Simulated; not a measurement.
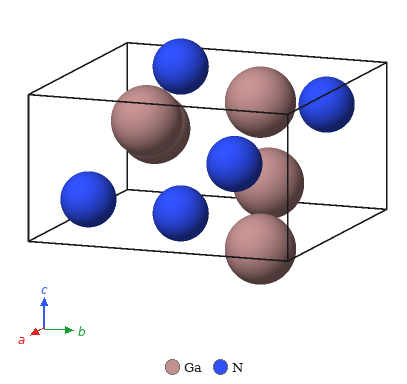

An orthographic spheres-only view of the structure, slightly off an axis. Atoms at the boundary of the simulation cell (the box) are drawn once for each face, edge or corner they touch.

Here is the input:
```yaml
crystal:
  lattice:
    - [5.568251867, 0.0, 0.0]
    - [0.0, 5.568251867, 0.0]
    - [0.0, 0.0, 3.0071403975]
  atoms:
    - { symbol: Ga, position: [0.1702167791, 0.1702167791, 0.5] }
    - { symbol: Ga, position: [0.8297832209, 0.8297832209, 0.0] }
    - { symbol: Ga, position: [0.3297832209, 0.6702167791, 0.25] }
    - { symbol: Ga, position: [0.6702167791, 0.3297832209, 0.75] }
    - { symbol: "N", position: [0.832583732, 0.167416268, 0.25] }
    - { symbol: "N", position: [0.167416268, 0.832583732, 0.75] }
    - { symbol: "N", position: [0.667416268, 0.667416268, 0.5] }
    - { symbol: "N", position: [0.332583732, 0.332583732, 0.0] }
basis:
  ecutwfc: 420
kpoints:
  mp_grid: { grid: [6, 6, 10] }
  band_path:
    path:
      - [[0.0, 0.0, 0.0], [0.0, 0.5, 0.0], [0.5, 0.5, 0.0], [0.0, 0.0, 0.0], [0.0, 0.0, 0.5], [0.0, 0.5, 0.5], [0.5, 0.5, 0.5], [0.0, 0.0, 0.5]]
      - [[0.0, 0.5, 0.0], [0.0, 0.5, 0.5]]
      - [[0.5, 0.5, 0.0], [0.5, 0.5, 0.5]]
    npoints: 14
hamiltonian:
  xc: pbe
scf:
  occupations: { method: gaussian, width: 0.02 }
  n_extra_bands: 20
output:
  forces: true
  stress: true
  eigenvalues: true
  populations: true
  dos: { projected: true, de: 0.02, nscf_kmesh: { grid: [9, 9, 15] } }
  bader: true
  write_density: true
  write_potential: true
  elf: true
  volumetric_format: npy
```
Run as:
```sh
dft run input.yaml --threads 1 --pin off --max-ram 2560MiB --backend cpu --events-out ev --progress --plain --runs-dir out
```

Results below were computed with DFT PBE, scalar-relativistic, plane waves, PAW; the settings were wavefunction cutoff 420 eV, a 6×6×10 grid in reciprocal space, Gaussian smearing of 0.02 eV, no spin polarisation.

What net charge does each kind of atom have (Bader)?

Ga +1.53 e; N -1.53 e.

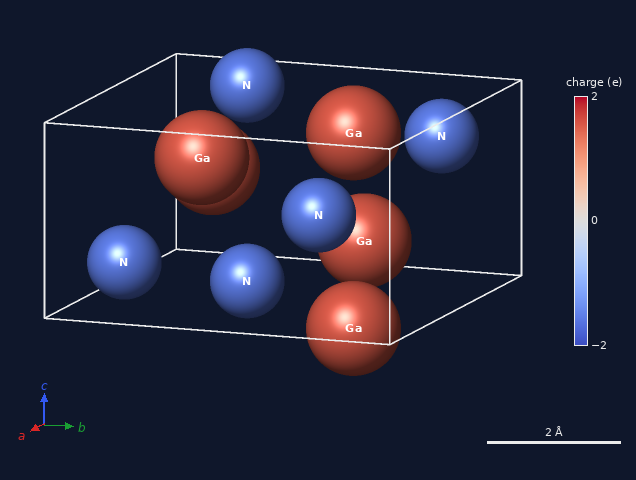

The atoms coloured by those charges.

The structure comes from a structure type filled with these elements by a generator (whether the compound takes this form wasn't checked). Earlier steps of the study may have refined or changed the cell and positions. It was run through an electronic-structure code as a DFT input.

Time and hardware: the PBE single point behind this (8 atoms in its input) took 3.5 min of wall time on one thread of Arm Neoverse V2, with a peak memory of 0.63 GiB. The host was shared, so the time is rough. The program was a development build.
